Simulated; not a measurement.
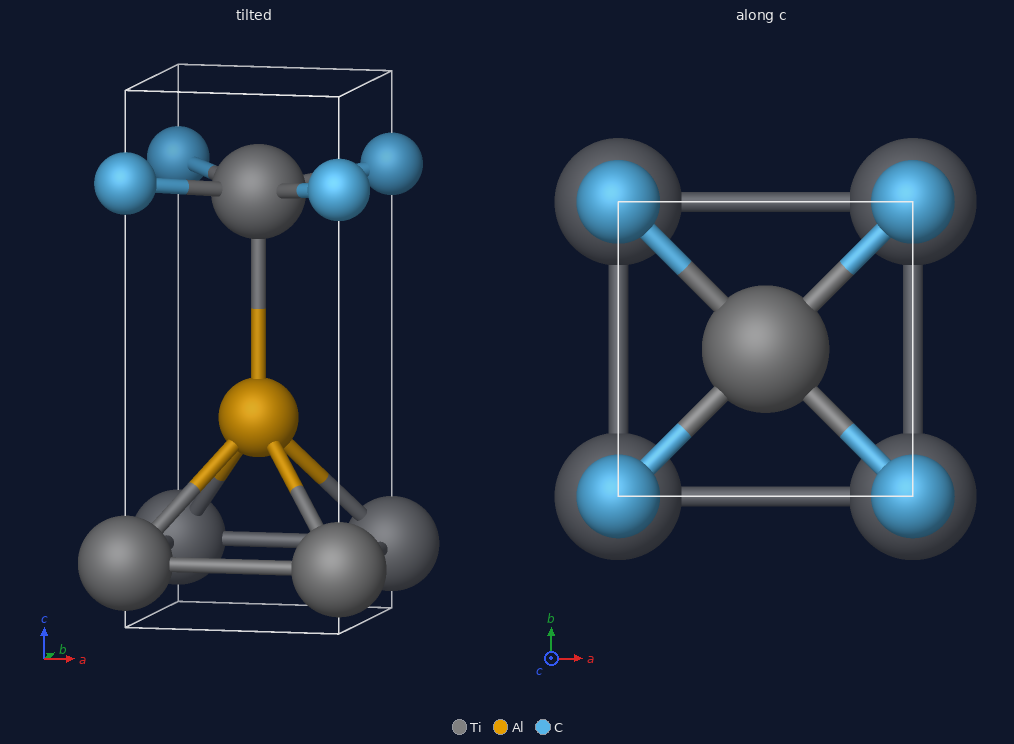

An orthographic ball-and-stick view of the structure, slightly off an axis and along the c axis. The box is the conventional unit cell; atoms on or close to its faces, edges and corners are drawn wherever they repeat. Cell: a = 2.94 Å, b = 2.94 Å, c = 7.22 Å, α = 90.00°, β = 90.00°, γ = 90.00°.

The structure comes from a random cell made by a generator, so it need not be a real form of the compound. Earlier steps of the study, as a rule a relaxation of our own, may have changed the cell and positions, so they can lie some per cent off the listed ones. An electronic-structure calculation with the program was run on it.

State composition, symmetry and coordination.

Formula: Ti$_{2}$AlC. The lattice is primitive tetragonal and the space group P4mm (No. 99). It has 4 atoms to the cell (2 Ti, 1 Al, 1 C). Counting contacts within bonding distance, the coordination numbers are Ti 9, Al 5 and C 5. Some metal-metal contacts may not be counted.

Run with DFT PBE, scalar-relativistic, plane waves, PAW and these settings: cutoff 420 eV, k-mesh 16×16×8, Gaussian smearing of 0.1 eV, no spin polarisation.

How large a gap does the method give, if there is one?

No gap: in this calculation bands cross the Fermi level.

What charge does Bader's analysis assign to each element?

Ti +0.85 to +1.43 e; Al -0.50 e; C -1.78 e.

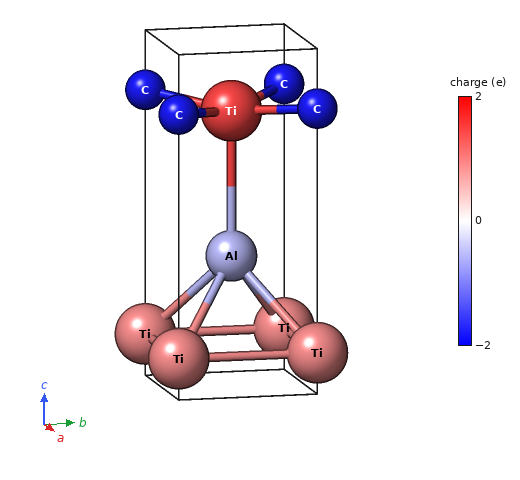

The atoms coloured by those charges. The run's cell of 4 atoms is drawn.

Has the structure come to rest?

Yes. The largest force is 0.01 eV/Å. The pressure is 0.0 GPa, close to zero.

Cost: the PBE single point behind this (4 atoms in its input) took 3.4 min of wall time on one thread of Intel Xeon at 2.5 GHz (Skylake/Cascade Lake), with a peak memory of 0.68 GiB. Command: `dft run input.yaml --threads 1 --pin off --max-ram 2560MiB --backend cpu --events-out ev --progress --plain --runs-dir out`. The host was shared, and the program was a development build.
